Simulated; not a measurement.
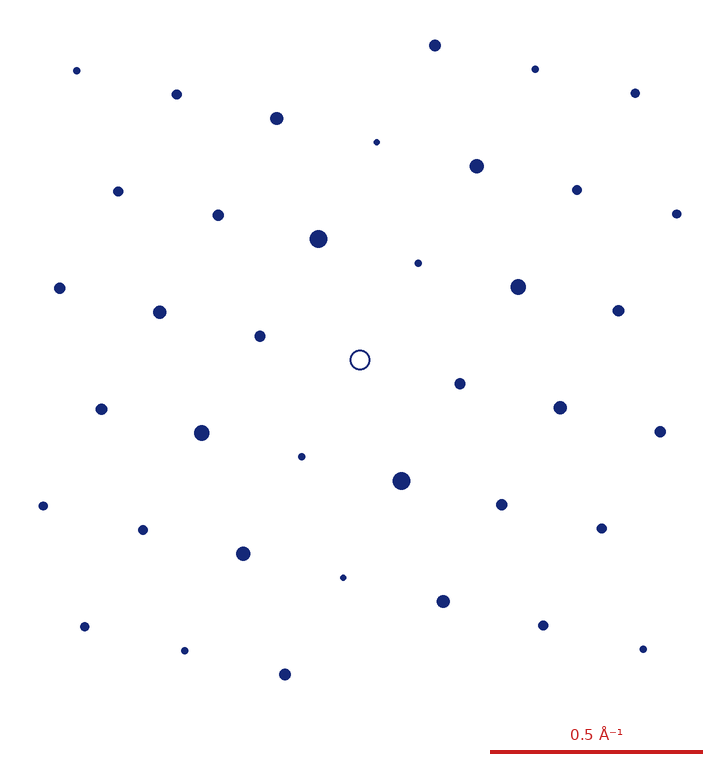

Computed electron diffraction pattern, 200 kV, single scattering only, B = 0.8 Å².

Candidate phases (model or computed cells):
A. Bi, space group C2/c (No. 15), a = 3.358 Å, b = 8.961 Å, c = 4.705 Å, β = 109.10°
B. Bi, space group R-3m (No. 166), a = 4.535 Å, c = 12.350 Å (hexagonal axes)
C. Bi, space group Fd-3m (No. 227), a = 7.24 Å
D. S, space group R-3 (No. 148), a = 10.91 Å, c = 4.44 Å (hexagonal axes)

Which candidate gives this pattern, and along which zone?

Candidate B (Bi), along [100] or an equivalent direction. The spots form an oblique net whose two shortest vectors correspond to d = 4.12 Å and 3.74 Å, 72.4° apart. They index as 0 0 3 and 0 -1 1 (weak); no zone of the other candidates with indices up to 3 has this net.

Timing: 4 timed runs behind this (inputs of 2 to 6 atoms) took 9 s to 2.4 min of wall time each, on 1 to 4 threads of Intel Xeon Platinum 8259CL (Skylake/Cascade Lake), where recorded. Some hosts were shared, and the program was a development build.
